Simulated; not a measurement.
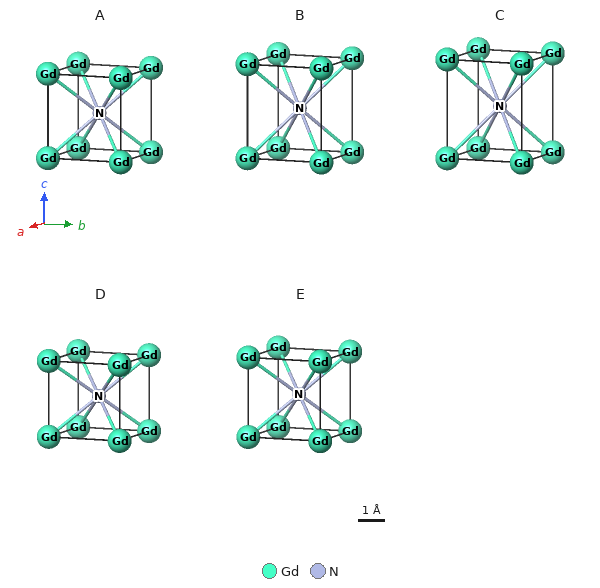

5 geometries from one relaxation of solid GdN (a generated structure, set up in P4/mmm) (coarse preliminary run), in shuffled order. Style: ball-and-stick. Shown: the cell of the calculation, slightly off an axis.

These are results of DFT PBE, scalar-relativistic, plane waves, PAW, not measurements. (plane-wave cutoff 420 eV; k-point mesh 6 × 6 × 4; occupations gaussian; smearing width 0.1 eV; collinear spin; cell and atoms relaxed; force threshold 0.04 eV/Å; at most 70 steps)

**Put them in the order of the run, from the start to the converged end.**

C, B, A, E, D. They are steps 0, 1, 3, 4, 11, at +2.024 eV per cell of the calculation, +1.436 eV per cell of the calculation, +0.399 eV per cell of the calculation, +80.1 meV per cell of the calculation relative to the last. After 9 accepted moves (11 points after the start) the energy has fallen by 2.024 eV per cell of the calculation. All forces vanish by symmetry, so only the cell relaxes. Pressure: −20.45 GPa at the start and 0.00 GPa at the end. At 2 points the geometry stayed and the basis and grid were re-selected for the new cell (energy shift of 5.8 meV per cell of the calculation at most each time). No atom moves by more than 0.005 Å relative to the cell. The drawn cell changes as follows: a = b 3.187 → 3.033 Å (−4.8 %), c 3.944 → 3.029 Å (−23.2 %); the volume changes by −30.4 %. Among the contacts that change: Gd–Gd 3.944 → 3.029 Å, Gd–N 2.995 → 2.626 Å, Gd–Gd 3.187 → 3.033 Å. The space group (tolerance 0.01 Å) goes from P4/mmm (No. 123) to Pm-3m (No. 221).

Limits of the set-up: the k-point mesh may be coarse for a cell with partly filled bands.

Run time: the PBE cell relaxation behind this (2 atoms in its input) took 98 s of wall time on one thread of AMD EPYC (Zen 3), with a peak memory of 0.36 GiB. Command: `dft run input.yaml --threads 1 --pin off --max-ram 2560MiB --backend cpu --events-out ev --progress --plain --runs-dir out`. The host was shared, so the time is rough. The program was a development build.
